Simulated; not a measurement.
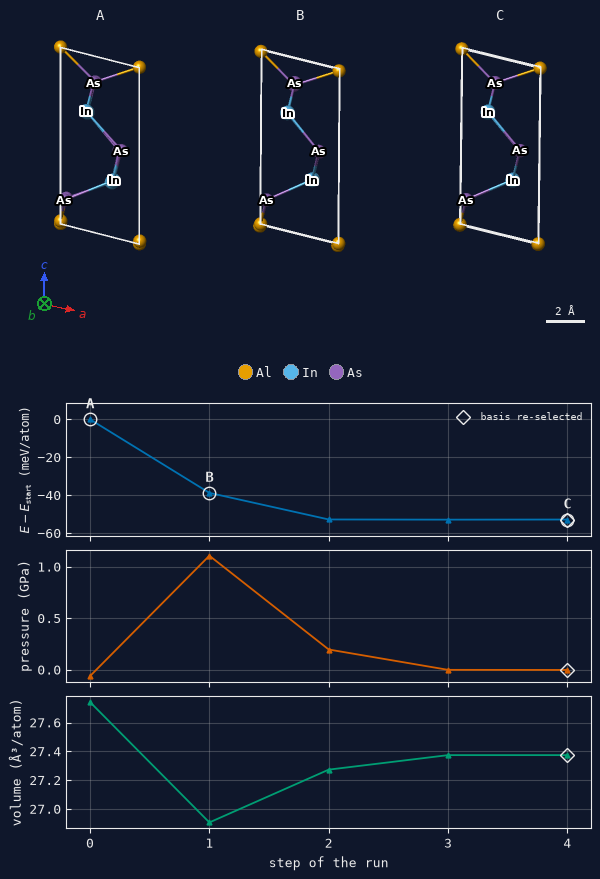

Frames of a relaxation of crystalline AlIn$_{2}$As$_{3}$ (a generated structure, set up in P1) (coarse preliminary run), marked on the history of the run. A ball-and-stick model of the cell of the calculation, seen along the b axis.

All numbers below come from DFT PBE, scalar-relativistic, plane waves, PAW. Set-up: plane-wave cutoff 420 eV; k-point mesh 6 × 4 × 6; occupations gaussian; smearing width 0.2 eV; no spin polarisation; cell and atoms relaxed; force threshold 0.025 eV/Å; at most 60 steps.

### What happens along the run?

After 3 accepted moves (4 points after the start) the energy has fallen by 52.8 meV per atom. The largest force component goes from 1.9 to 0.0086 eV/Å. The pressure goes from −0.06 to 0.00 GPa. The SCF was repeated once at an unchanged geometry on a basis and grid sized afresh for the cell, which shifted the energy by 0.1 meV per atom at most. The largest move relative to the cell is that of an Al atom, 0.18 Å along [−1 1 −3]. By element the largest moves are Al 0.18 Å, In 0.13 Å, As 0.12 Å. The drawn cell changes as follows: a 4.307 → 4.261 Å (−1.1 %), b 8.551 → 8.514 Å (−0.4 %), c 9.543 → 9.542 Å (0.0 %), α 102.1° → 102.9°, β 104.1° → 102.9°, γ 89.8° → 90.0°; the volume changes by −1.3 %. Among the contacts that change: Al–As 2.292 → 2.516 Å, Al–As 2.668 → 2.516 Å, As–In 2.794 → 2.655 Å, As–In 2.521 → 2.654 Å. Among the angles between lasting bonds that change: As–In–As 113.1° → 106.1°, In–As–In 113.1° → 106.1°, Al–As–Al 109.0° → 115.7°. The space group (tolerance 0.01 Å) goes from P1 (No. 1) to I-4m2 (No. 119). Energy changes below include the shifts from bases selected anew. From step 0 to 1: an In atom moves most (0.20 Å), volume −3.0 %, energy −38.7 meV per atom. From step 1 to 4: an In atom moves most (0.08 Å), volume +1.7 %, energy −14.0 meV per atom.

The PBE cell relaxation behind this (12 atoms in its input) took 4.5 min (wall time) on 4 threads of Intel Xeon Platinum 8259CL (Skylake/Cascade Lake), with a peak memory of 2 GiB. Launch command: `dft run input.yaml --threads 4 --pin off --max-ram 8192MiB --backend cpu --events-out ev --progress --plain --runs-dir out`. The host was shared, and the program was a development build.
